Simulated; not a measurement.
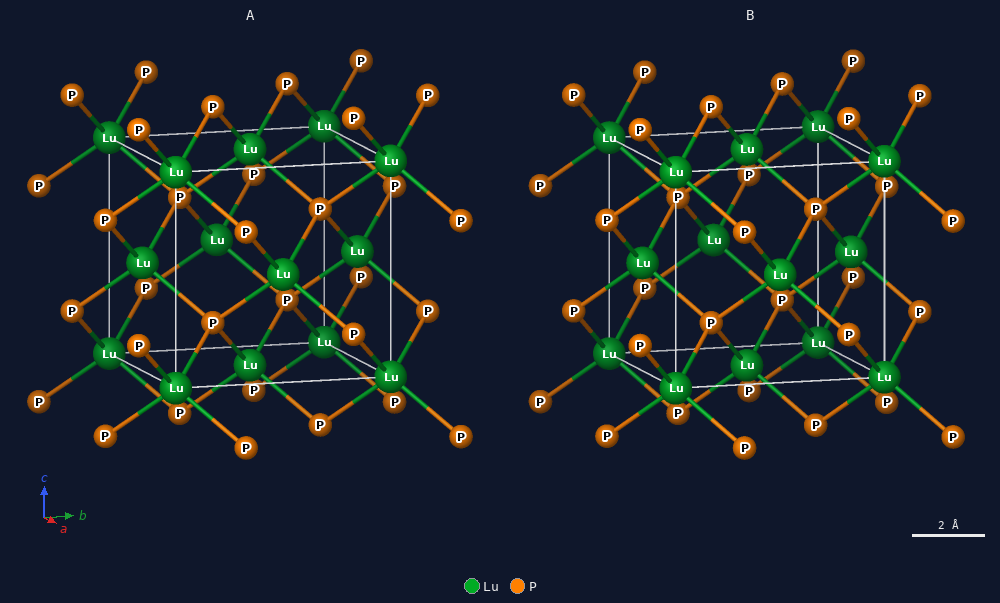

Two geometries of solid LuP (built on the zincblende type): one is the relaxed structure, the other was perturbed away from it. The picture is a ball-and-stick view of the conventional cell (4 times the calculation's cell), seen slightly off an axis. Lengths and directions refer to the drawn axes.

These are results of DFT r2SCAN, scalar-relativistic, plane waves, PAW, not measurements. Set-up: plane-wave cutoff 500 eV; k-point mesh 6 × 6 × 6; occupations gaussian; smearing width 0.05 eV; no spin polarisation.

**Which one is perturbed?**

Structure A is the perturbed one. The cell is strained by +3.0 % along b and none across it (volume +3.0 %), the atoms keeping their fractional coordinates. No relaxation follows. Energy change: +5.9 meV per atom. The pressure goes from 0.0 to −1.8 GPa. The principal stresses (compression positive) are −2.2 GPa along b and −1.6 GPa across it. All forces vanish by symmetry. Among the bonded contacts that change: Lu–P 2.658 → 2.684 Å. The space group (tolerance 0.01 Å) goes from F-43m (No. 216) to I-4m2 (No. 119).

Wall times with 2 atoms in the input: r2SCAN single point, 2.8 s; r2SCAN elastic-constant run, 24 s. They ran on 2 threads of AMD EPYC 9R45 (Zen 5). Each time covers all that its run computed. The hosts were shared, and the program was a development build.
